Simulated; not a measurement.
# Geometry relaxation of LaCoO3 (part 1 of 2)

- system: LaCoO3 (Pm-3m, 5 atoms in the cell)
- method: DFT PBEsol, scalar-relativistic, plane waves, PAW, spin-polarised

The structure was built on a prototype by a generator; it need not be a known phase. Figures and captions count atoms from 1; the log counts them from 0 in places.

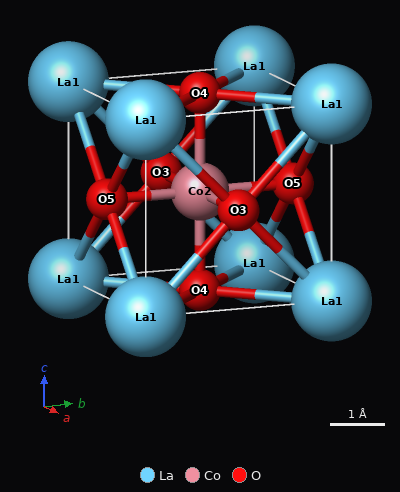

Figure 1. The input geometry (ball-and-stick view of the cell of the calculation, seen slightly off an axis; atoms are numbered from 1 in the order of the input). An atom can appear more than once, as a periodic image.

## Summary

```json
{"quantity": "outcome", "value": "converged"}
{"quantity": "space group (tolerance 0.01 Å)", "value": "Pm-3m (221)"}
{"quantity": "electrons treated", "value": "46"}
{"quantity": "free energy", "value": "−12940.5841 eV"}
{"quantity": "Fermi energy", "value": "14.624 eV"}
{"quantity": "gap on the k-point mesh", "value": "none (metallic)"}
{"quantity": "net moment of the cell", "value": "1.03 μB"}
{"quantity": "integrated absolute moment", "value": "1.10 μB"}
{"quantity": "pressure", "value": "−0.04 GPa"}
{"quantity": "final volume", "value": "53.66 Å³"}
{"quantity": "largest force (length of the vector) at the end", "value": "under 0.001 eV/Å"}
{"quantity": "final cell", "value": "a = 3.772 Å, b = 3.772 Å, c = 3.772 Å, α = 90.00°, β = 90.00°, γ = 90.00°"}
{"quantity": "hardware", "value": "8 threads of Arm Neoverse V2, 24 GiB of memory available, shared host"}
{"quantity": "wall time", "value": "3.2 s (CPU time 21 s)"}
{"quantity": "peak memory", "value": "0.51 GiB"}
```

## Remarks

The electronic state found may not be the lowest one.

## Input file
```yaml
crystal:
  lattice:
    - [3.7725244903, 0.0, 0.0]
    - [0.0, 3.7725244903, 0.0]
    - [0.0, 0.0, 3.7725244903]
  atoms:
    - { symbol: La, position: [0.0, 0.0, 0.0] }
    - { symbol: Co, position: [0.5, 0.5, 0.5], spin: 0.87 }
    - { symbol: O, position: [0.0, 0.5, 0.5] }
    - { symbol: O, position: [0.5, 0.5, 0.0] }
    - { symbol: O, position: [0.5, 0.0, 0.5] }
basis:
  ecutwfc: 420
kpoints:
  mp_grid: { grid: [8, 8, 8] }
hamiltonian:
  xc: pbesol
scf:
  occupations: { method: gaussian, width: 0.05 }
  lower_state_search: "off"
output:
  forces: true
  stress: true
  eigenvalues: true
  populations: true
magnetization:
  spin_polarized: true
relax:
  adjacent_minimum: "off"
  f_tol: 0.005
  max_steps: 80
  cell: { stress_tol: 0.05 }
```

Launched with:
```bash
dft run input.yaml --threads 8 --pin off --max-ram 14336MiB --backend cpu --events-out ev --progress --plain --runs-dir out
```

## What the program printed
```
La: projections on atomic orbitals take those of the free atom [Kr 4d10] 4f0 5s2 5p6 5d1 6s2, of charge +0.00 (hamiltonian.pseudopotentials.projection_atoms); the dataset's partial waves leave at most 1.9e-5 of an orbital's norm unspanned inside its sphere
Engine: dft, aarch64-unknown-linux-gnu
Pseudopotentials: kind: paw
Pseudopotential: La, paw, valence charge 11, recommended cutoff 420 eV (normal), La.paw
Pseudopotential: Co, paw, valence charge 17, recommended cutoff 420 eV (normal), Co.paw
Pseudopotential: O, paw, valence charge 6, recommended cutoff 420 eV (normal), O.paw
Functional definition: PBEsol
  exchange = pbesol_x
  correlation = pbesol_c
Crystal: 5 atoms, lattice volume = 53.690 Å³
Basis set: ecut = 420 eV, 1021 PW (Γ), exchange–correlation on 54×54×54 points (8 copies of the dense FFT grid, shifted against one another)
Bands: 29, of which v1, the nominal top of the filled ones, is band 23 counted from 1 (22 counted from 0)
Symmetry: 48 space group operations
Space group: Pm-3m (ITA 221), of the structure as read, at distance tolerance 3.8e-5 Å
Magnetic group: BNS 221.92 (UNI 1594), of the structure as read, at distance tolerance 3.8e-5 Å
k-points: 35 of 512
Non-local potential: La, projectors of the file, l = 0: 3, l = 1: 2, l = 2: 2, l = 3: 3
Non-local potential: Co, projectors of the file, l = 0: 3, l = 1: 2, l = 2: 3, l = 3: 1
Non-local potential: O, projectors of the file, l = 0: 2, l = 1: 2, l = 2: 1
PAW form: soft (Blöchl's): semilocal exchange-correlation on the pseudo side does not see the compensation charge
PAW frozen core: La, regenerated for the run's functional, and the local potential with it (the file was generated under x = pbe(κ = 0.804, μ = 0.2195149727645171), c = pbe(β = 0.06672455060314922))
PAW frozen core: Co, regenerated for the run's functional, and the local potential with it (the file was generated under x = pbe(κ = 0.804, μ = 0.2195149727645171), c = pbe(β = 0.06672455060314922))
PAW frozen core: O, regenerated for the run's functional, and the local potential with it (the file was generated under x = pbe(κ = 0.804, μ = 0.2195149727645171), c = pbe(β = 0.06672455060314922))
PAW one-centre angular grid: La, 590 points (default); XC on 64 Gauss nodes
PAW one-centre angular grid: Co, 590 points (default); XC on 64 Gauss nodes
PAW one-centre angular grid: O, 110 points (default); XC on 64 Gauss nodes
Initial density: superposition of atomic densities (chi_scale 0.1, normalization cell, long waves kept (reshape's long-wave potential 0.00 eV rms))
Starting moments: Σ|m| = 0.87 μB on 1 of 5 sites
Initial wavefunctions: pseudopotential atomic-orbital guess
Functional: x = pbesol(κ = 0.804, μ = 0.12345679012345678), c = pbesol(β = 0.046)
SCF iter   1: F=—  HF=-12941.959513 eV  |F-HF|=—  |Δ(HF+E_count)|=         —  Δρ=1.01e-1 (↑7.65e-2 ↓1.01e-1)  dr2=1.23e1  dr2_m=1.15e-1  M=0.665 μB ∫|m|=0.695 μB  β_m=0.30  ethr=3.10e-3  ⟨swp⟩=3.8  Hψ=7540  notcnv=0
preconditioner: auto → Kerker (q_TF=auto, 2.659 Å⁻¹)  [metal: Δε(μ)=0.021 eV  Ē_g=9.694 eV  σ=0.050 eV  W_gap=0.24  n_scr=18 (ndim 8)  ℏωp=30.4 eV  f_vac=0.000  D(μ)=3.53/eV (n_scr^D=32)]
spin=Collinear: Kerker preconditioning applied to the charge; magnetization (m = ρ↑ − ρ↓) channel mixes plain (no charge-response kernel on spin).
SCF iter   2: F=—  HF=-12940.754589 eV  |F-HF|=—  |Δ(HF+E_count)|=    1.20e0  Δρ=4.76e-2 (↑4.45e-2 ↓4.76e-2)  dr2=1.83e0  dr2_m=4.11e-3  M=0.743 μB ∫|m|=0.787 μB  β_m=1.00  ethr=3.10e-3  ⟨swp⟩=2.8  Hψ=4639  notcnv=0  defer=98
SCF iter   3: F=—  HF=-12940.549410 eV  |F-HF|=—  |Δ(HF+E_count)|=   2.05e-1  Δρ=2.46e-2 (↑2.04e-2 ↓2.46e-2)  dr2=2.98e-1  dr2_m=1.93e-2  M=0.858 μB ∫|m|=0.894 μB  β_m=1.00  ethr=3.10e-3  ⟨swp⟩=2.2  Hψ=3150  notcnv=0  defer=93
SCF iter   4: F=—  HF=-12940.560902 eV  |F-HF|=—  |Δ(HF+E_count)|=   1.15e-2  Δρ=1.24e-2 (↑1.24e-2 ↓9.29e-3)  dr2=4.48e-2  dr2_m=4.18e-2  M=1.028 μB ∫|m|=1.050 μB  β_m=1.00  ethr=6.49e-4  ⟨swp⟩=3.0  Hψ=4516  notcnv=0  defer=85
SCF iter   5: F=—  HF=-12940.563922 eV  |F-HF|=—  |Δ(HF+E_count)|=   3.02e-3  Δρ=6.44e-3 (↑3.53e-3 ↓6.44e-3)  dr2=4.00e-2  dr2_m=1.65e-3  M=1.031 μB ∫|m|=1.066 μB  β_m=1.00  ethr=9.74e-5  ⟨swp⟩=2.4  Hψ=3864  notcnv=0  defer=89
SCF iter   6: F=—  HF=-12940.568515 eV  |F-HF|=—  |Δ(HF+E_count)|=   4.59e-3  Δρ=2.17e-3 (↑2.17e-3 ↓1.94e-3)  dr2=2.91e-3  dr2_m=4.11e-5  M=1.031 μB ∫|m|=1.071 μB  β_m=0.30  ethr=8.70e-5  ⟨swp⟩=2.6  Hψ=3720  notcnv=0  defer=90
Mixer restart at iter 6: flushing history
spin-set hold released at iteration 6 (site moments contracting): the magnetisation degrees of freedom join the quasi-Newton model from the next iteration; the mixer history was flushed
SCF iter   7: F=—  HF=-12940.575616 eV  |F-HF|=—  |Δ(HF+E_count)|=   7.10e-3  Δρ=1.35e-3 (↑1.35e-3 ↓1.25e-3)  dr2=1.24e-3  dr2_m=1.92e-4  M=1.031 μB ∫|m|=1.075 μB  β_m=0.65  ethr=6.33e-6  ⟨swp⟩=2.2  Hψ=3734  notcnv=0  defer=90
SCF iter   8: F=—  HF=-12940.585880 eV  |F-HF|=—  |Δ(HF+E_count)|=   1.03e-2  Δρ=4.04e-3 (↑4.04e-3 ↓3.11e-3)  dr2=1.66e-2  dr2_m=1.32e-4  M=1.032 μB ∫|m|=1.086 μB  β_m=0.50  ethr=2.70e-6  ⟨swp⟩=2.1  Hψ=3914  notcnv=0  defer=90
SCF iter   9: F=—  HF=-12940.583799 eV  |F-HF|=—  |Δ(HF+E_count)|=   2.08e-3  Δρ=8.32e-4 (↑8.32e-4 ↓6.44e-4)  dr2=5.71e-5  dr2_m=2.51e-4  M=1.032 μB ∫|m|=1.090 μB  β_m=0.75  ethr=2.70e-6  ⟨swp⟩=2.1  Hψ=3836  notcnv=0  defer=88
SCF iter  10: F=—  HF=-12940.583858 eV  |F-HF|=—  |Δ(HF+E_count)|=   5.98e-5  Δρ=1.67e-4 (↑1.33e-4 ↓1.67e-4)  dr2=1.00e-5  dr2_m=7.41e-6  M=1.033 μB ∫|m|=1.094 μB  β_m=0.74  ethr=1.24e-7  ⟨swp⟩=2.3  Hψ=3711  notcnv=0  defer=87
SCF iter  11: F=—  HF=-12940.583923 eV  |F-HF|=—  |Δ(HF+E_count)|=   6.50e-5  Δρ=1.62e-4 (↑1.17e-4 ↓1.62e-4)  dr2=2.47e-5  dr2_m=5.66e-7  M=1.033 μB ∫|m|=1.094 μB  β_m=0.74  ethr=2.17e-8  ⟨swp⟩=2.0  Hψ=3546  notcnv=0  defer=87
SCF iter  12: F=—  HF=-12940.583922 eV  |F-HF|=—  |Δ(HF+E_count)|=   1.75e-6  Δρ=6.24e-5 (↑3.25e-5 ↓6.24e-5)  dr2=3.45e-6  dr2_m=1.39e-7  M=1.033 μB ∫|m|=1.094 μB  β_m=0.84  ethr=2.17e-8  ⟨swp⟩=2.1  Hψ=2834  notcnv=0  defer=87
SCF iter  13: F=—  HF=-12940.583921 eV  |F-HF|=—  |Δ(HF+E_count)|=   3.62e-7  Δρ=1.09e-5 (↑9.74e-6 ↓1.09e-5)  dr2=1.16e-7  dr2_m=2.46e-9  M=1.033 μB ∫|m|=1.094 μB  β_m=0.92  ethr=7.50e-9  ⟨swp⟩=2.0  Hψ=2589  notcnv=0  defer=87
SCF iter  14: F=-12940.583921 eV  HF=-12940.583921 eV  |F-HF|=7.12e-9  |Δ(HF+E_count)|=   1.50e-8  Δρ=2.97e-6 (↑2.59e-6 ↓2.97e-6)  dr2=8.98e-9  dr2_m=5.61e-10  M=1.033 μB ∫|m|=1.094 μB  ethr=2.17e-10  ⟨swp⟩=10.1  Hψ=7469  notcnv=0
SCF 1 converged in 14 iterations: F = -12940.583921 eV  dr2 = 8.98e-9
  greatest PAW one-centre occupation: 1.001 electrons in one spin orbital (limit 2), on the Co atom at site 1 (counted from 0), in its partial waves of l = 1
relax step   1: F+E_penalty+E_count = -12940.58392122 eV  Δ(F+E_penalty+E_count) = +0.000e0 eV  max|allowed force component| = 1.042e-27 eV/Å  Δτ_max = 0.0000 Å  P = -0.178 GPa  Ω = 53.690 Å³  (14 SCF iters, dr2 threshold 1.00e-7 eV, accepted)
Crystal: 5 atoms, lattice volume = 53.656 Å³
Initial density: handed on by an earlier stage of this run
Starting moments: Σ|m| = 0.87 μB on 1 of 5 sites; this step starts from the density that it was given
Initial wavefunctions: those handed on with the density
iter 1 solved again at ethr=5.26e-9 eV; its pass at ethr=3.10e-3 eV (dr2=2.42e-6 eV) is discarded
SCF iter   1: F=—  HF=-12940.584115 eV  |F-HF|=—  |Δ(HF+E_count)|=         —  Δρ=4.77e-5 (↑4.77e-5 ↓3.81e-5)  dr2=2.42e-6  dr2_m=2.64e-8  M=1.033 μB ∫|m|=1.094 μB  β_m=0.30  ethr=5.26e-9  ⟨swp⟩=2.6  Hψ=11630  notcnv=0
preconditioner: auto → Kerker (q_TF=auto, 2.659 Å⁻¹)  [metal: Δε(μ)=0.007 eV  Ē_g=10.596 eV  σ=0.050 eV  W_gap=0.08  n_scr=18 (ndim 8)  ℏωp=30.4 eV  f_vac=0.000  D(μ)=5.00/eV (n_scr^D=80)]
spin=Collinear: Kerker preconditioning applied to the charge; magnetization (m = ρ↑ − ρ↓) channel mixes plain (no charge-response kernel on spin).
SCF iter   2: F=—  HF=-12940.584115 eV  |F-HF|=—  |Δ(HF+E_count)|=   2.89e-7  Δρ=2.08e-5 (↑1.53e-5 ↓2.08e-5)  dr2=2.78e-7  dr2_m=3.98e-8  M=1.033 μB ∫|m|=1.094 μB  β_m=0.32  ethr=5.25e-9  ⟨swp⟩=2.1  Hψ=2458  notcnv=0
SCF iter   3: F=—  HF=-12940.584115 eV  |F-HF|=—  |Δ(HF+E_count)|=   7.78e-9  Δρ=1.25e-5 (↑1.24e-5 ↓1.25e-5)  dr2=1.36e-7  dr2_m=2.43e-8  M=1.033 μB ∫|m|=1.094 μB  β_m=0.55  ethr=1.72e-10  ⟨swp⟩=5.1  Hψ=8277  notcnv=0
SCF iter   4: F=-12940.584115 eV  HF=-12940.584115 eV  |F-HF|=2.51e-8  |Δ(HF+E_count)|=   3.25e-8  Δρ=8.74e-6 (↑3.75e-6 ↓8.74e-6)  dr2=5.24e-8  dr2_m=5.37e-9  M=1.033 μB ∫|m|=1.094 μB  ethr=1.72e-10  ⟨swp⟩=5.0  Hψ=7991  notcnv=0
SCF 2 converged in 4 iterations: F = -12940.584115 eV  dr2 = 5.24e-8
relax step   2: F+E_penalty+E_count = -12940.58411452 eV  Δ(F+E_penalty+E_count) = -1.933e-4 eV  max|allowed force component| = 2.669e-29 eV/Å  Δτ_max = 0.0000 Å  P = -0.033 GPa  Ω = 53.656 Å³  energy of the carried Pulay correction = +1.704e-4 eV  (4 SCF iters, dr2 threshold 7.89e-8 eV, accepted)
Initial wavefunctions: pseudopotential atomic-orbital guess (no wavefunctions were taken with the density)
iter 1 solved again at ethr=2.82e-8 eV; its pass at ethr=3.10e-3 eV (dr2=1.30e-5 eV) is discarded
SCF iter   1: F=—  HF=-12940.584109 eV  |F-HF|=—  |Δ(HF+E_count)|=         —  Δρ=8.78e-6 (↑3.71e-6 ↓8.78e-6)  dr2=5.36e-8  dr2_m=5.29e-9  M=1.033 μB ∫|m|=1.094 μB  β_m=0.30  ethr=2.82e-8  ⟨swp⟩=3.8  Hψ=14713  notcnv=0
spin=Collinear: Kerker preconditioning applied to the charge; magnetization (m = ρ↑ − ρ↓) channel mixes plain (no charge-response kernel on spin).
SCF iter   2: F=—  HF=-12940.584115 eV  |F-HF|=—  |Δ(HF+E_count)|=   5.17e-6  Δρ=3.68e-6 (↑3.68e-6 ↓3.63e-6)  dr2=1.23e-8  dr2_m=2.73e-9  M=1.033 μB ∫|m|=1.094 μB  β_m=0.38  ethr=1.16e-10  ⟨swp⟩=2.4  Hψ=3649  notcnv=0
SCF iter   3: F=—  HF=-12940.584115 eV  |F-HF|=—  |Δ(HF+E_count)|=  7.48e-10  Δρ=3.72e-6 (↑1.92e-6 ↓3.72e-6)  dr2=9.98e-9  dr2_m=1.59e-9  M=1.033 μB ∫|m|=1.094 μB  β_m=0.60  ethr=2.68e-11  ⟨swp⟩=1.5  Hψ=2301  notcnv=0
SCF iter   4: F=—  HF=-12940.584115 eV  |F-HF|=—  |Δ(HF+E_count)|=  2.04e-10  Δρ=6.93e-7 (↑6.93e-7 ↓6.53e-7)  dr2=5.10e-10  dr2_m=3.62e-12  M=1.033 μB ∫|m|=1.094 μB  β_m=0.80  ethr=2.17e-11  ⟨swp⟩=2.5  Hψ=3314  notcnv=0
SCF iter   5: F=—  HF=-12940.584115 eV  |F-HF|=—  |Δ(HF+E_count)|=  2.04e-10  Δρ=6.40e-7 (↑6.40e-7 ↓6.11e-7)  dr2=5.67e-10  dr2_m=5.55e-13  M=1.033 μB ∫|m|=1.094 μB  β_m=0.84  ethr=1.11e-12  ⟨swp⟩=2.2  Hψ=3422  notcnv=0
SCF iter   6: F=-12940.584115 eV  HF=-12940.584115 eV  |F-HF|=3.64e-12  |Δ(HF+E_count)|=  7.28e-11  Δρ=8.29e-8 (↑6.12e-8 ↓8.29e-8)  dr2=4.68e-12  dr2_m=1.49e-13  M=1.033 μB ∫|m|=1.094 μB  ethr=1.00e-12  ⟨swp⟩=4.0  Hψ=7609  notcnv=0
SCF 3 converged in 6 iterations: F = -12940.584115 eV  dr2 = 4.68e-12
relax step   3: F+E_penalty+E_count = -12940.58411454 eV  Δ(F+E_penalty+E_count) = -2.452e-8 eV  max|allowed force component| = 3.013e-29 eV/Å  Δτ_max = 0.0000 Å  P = -0.040 GPa  Ω = 53.656 Å³  stress off target by 3.96e-2 GPa  SCF on the basis re-selected at this cell (its energy is not comparable with the rows above)  (6 SCF iters)
```
